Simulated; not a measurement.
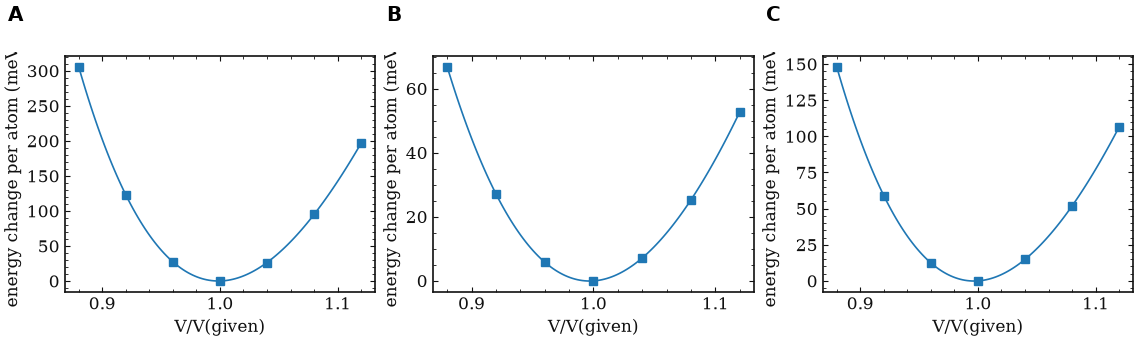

Each panel shows the energy change per atom against V/V(given) for one of these solids: Fe, Pm-3m (No. 221), 10.8 Å³/atom; Ir, P6/mmm (No. 191), 14.3 Å³/atom; Lu, Im-3m (No. 229), 26.2 Å³/atom.

Method: plane-wave DFT, scalar-relativistic PAW made under PBE with cores redone for the functional, no dispersion; the given relaxed cell is scaled uniformly, energy at zero smearing counts from the unscaled cell, pressure at the given Fermi-Dirac smearing is positive in compression. Level: LDA, no spin polarisation.

Question: Which panel belongs to which solid?

Answer: A is Ir (energy change per atom from 0 meV to 306 meV, V0 14.26 Å³/atom, B0 377 GPa); B is Lu (energy change per atom from 0.00 meV to 66.81 meV, V0 26.16 Å³/atom, B0 50.1 GPa); C is Fe (energy change per atom from 0 meV to 148 meV, V0 10.8 Å³/atom, B0 255 GPa).

For Fe, limits of the calculation: held non-magnetic: a magnetic state may lie lower.

Timing: 21 timed runs behind this took 0.9 to 3.4 s of wall time each (median 1.6 s), on 2 threads of Arm Neoverse V1 (where recorded). Some hosts were shared, and the program was a development build.
